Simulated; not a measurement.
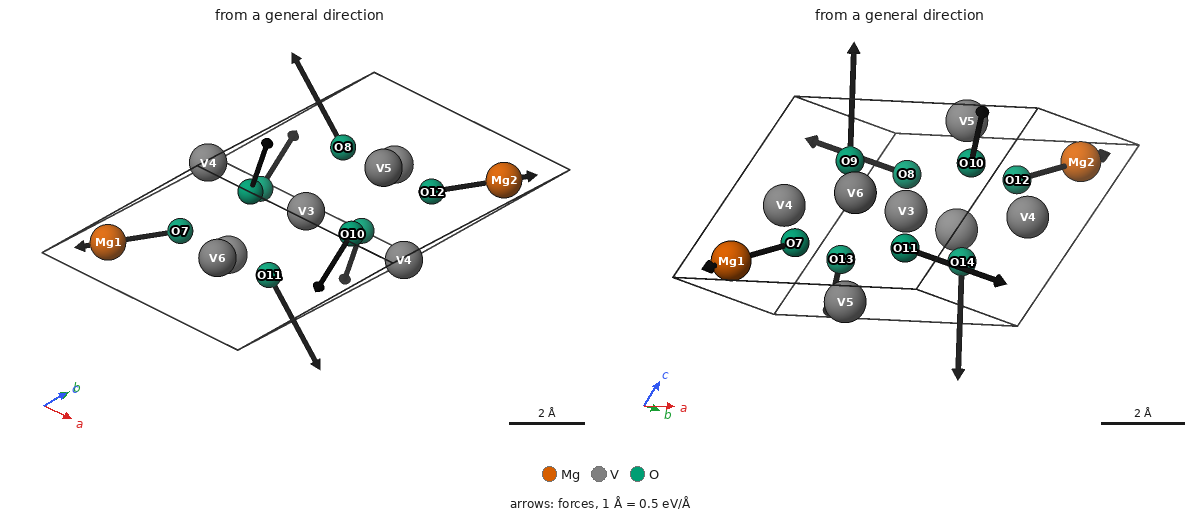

The figure gives a spheres-only picture of the atoms, viewed from two general directions. The simulation cell is drawn as a box. The arrows are the computed forces on the atoms.

System: MgV₂O₄. The numbers come from DFT, PAW plane waves, r2SCAN, using a basis cut at 500 eV, a 7×7×7 k-point grid, Fermi-Dirac smearing of 0.1 eV, no spin polarisation.

Question: Are the atoms in equilibrium?

Answer: No. The atoms still feel forces of up to about 1.3 eV/Å, far above a usual threshold of 0.01 to 0.03 eV/Å.

This is a generated cell, made by putting these elements into a known structure type (the compound may or may not exist in this form), not relaxed. A calculation with the program used it as input.

Timing: the run behind this (14 atoms in its input) took 2.1 min of wall time on one thread (processor not recorded). The program was a development build.
